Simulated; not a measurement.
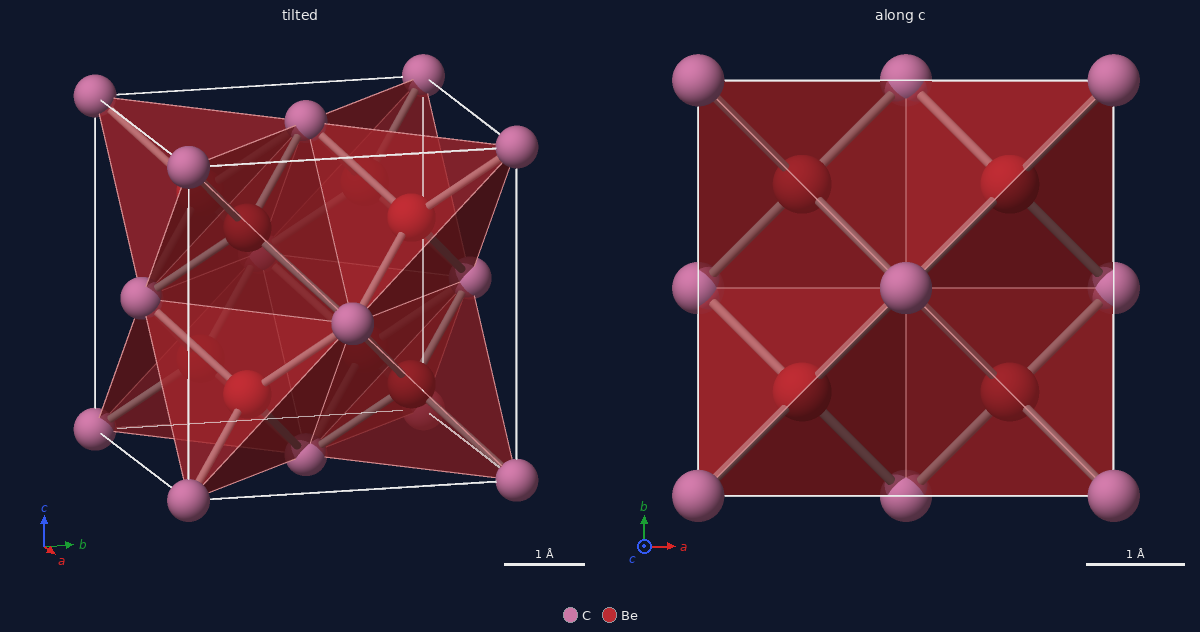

The image is a polyhedral drawing of a crystal, viewed slightly off an axis and along the c axis. The conventional unit cell is outlined; an atom on or near a face, edge or corner is repeated at each equivalent position.

Be$_{2}$C, antifluorite, space group Fm-3m (No. 225), a = 4.278 Å, b = 4.278 Å, c = 4.278 Å, α = 90.00°, β = 90.00°, γ = 90.00°. Origin of the cell: a structure type filled with these elements by a generator (whether the compound takes this form wasn't checked). The cell was then strained or its atoms displaced on purpose. It was the input of a calculation with the program.

This one geometry was computed with an electronic-structure code (DFT, plane waves, PAW) at three levels of theory: PBE, r2SCAN and HSE06. It was relaxed with r2SCAN and then strained.

Q: Which level gives the highest pressure at this volume, and what does that say about its equilibrium volume?

A: Highest: PBE (7.6 GPa), which points to the largest equilibrium volume. Lowest, with the smallest volume: HSE06 (4.4 GPa). Levels within 0.5 GPa of each other can't be told apart.

Q: How does the band gap change with the level of theory?

A: PBE: a gap of 1.19 eV, indirect; r2SCAN: a gap of 1.55 eV, indirect; HSE06: a gap of 1.93 eV, indirect.

Q: Collect the results in a table.

A:
| level | cutoff (eV) | k-mesh of the run's cell | gap (eV) | pressure (GPa) |
| --- | --- | --- | --- | --- |
| PBE | 420 | 10×10×10 | 1.19 | 7.6 |
| r2SCAN | 500 | 10×10×10 | 1.55 | 6.6 |
| HSE06 | 420 | 8×8×8 | 1.93 | 4.4 |

Gaps are taken on the k-mesh or band path of each run.

Wall times with 3 atoms in the input: PBE single point, 0.44 s; r2SCAN single point, 0.81 s; HSE06 single point, 14 s. They ran on 4 threads of Arm Neoverse V1. Launch command: `dft run input.yaml --threads 4 --pin off --max-ram 4608MiB --backend cpu --events-out ev --progress --plain --runs-dir out`. The times give a sense of scale, and aren't a controlled comparison. The hosts were shared, and the program was a development build.
